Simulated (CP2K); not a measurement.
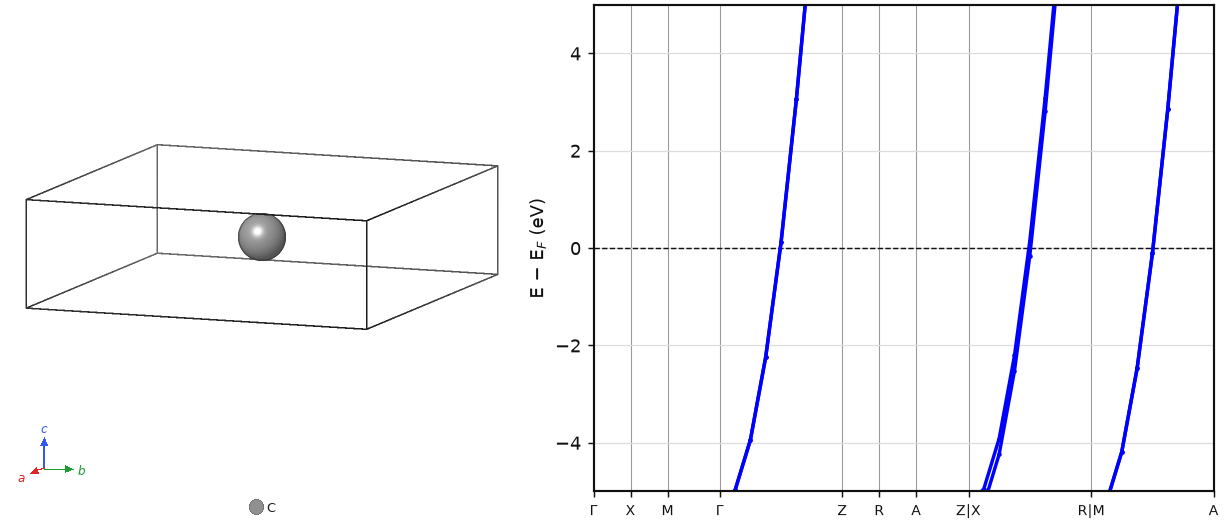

Band structure, beside the structure. Energies are counted from the Fermi level.

Structure: C, space group P4/mmm, 1 atom in the cell; a = 4.255 Å, c = 1.282 Å (tetragonal axes).

Method: HLE17, POTENTIAL_UZH C GTH-PBE-q4; TZVP-MOLOPT-PBE-GTH basis, no spin polarisation, no spin-orbit coupling, 6×6×20 k mesh, Fermi-Dirac smearing of 0.05 eV (CP2K 2026.2).

Q: Metal, semiconductor or insulator?

A: A metal: 2 bands cross the Fermi level along this path.

Q: On which lines of the path do bands cross the Fermi level?

A: Bands cross the Fermi level on Γ–Z, X–R and M–A, and not on Γ–X, X–M, M–Γ, Z–R, R–A and A–Z.

The potentials were made for another functional. The potentials were made for a functional far from this one. The basis of atomic orbitals isn't converged, which shifts gaps and empty levels. The k mesh is thin for a metal, so its Fermi level is uncertain. The cell is at −11 GPa in this functional and basis. The cell was built by a generator and needn't be a form met in nature. Bands are joined in order of energy, so crossings between the computed points show as kinks or gaps.

The HLE17 band structure behind this took 12 s on one thread of Intel Xeon 6975P-C (Granite Rapids). Launch command: `OMP_NUM_THREADS=1 cp2k.psmp -i c_bands.inp -o c_bands.out`. The host was shared with other jobs.
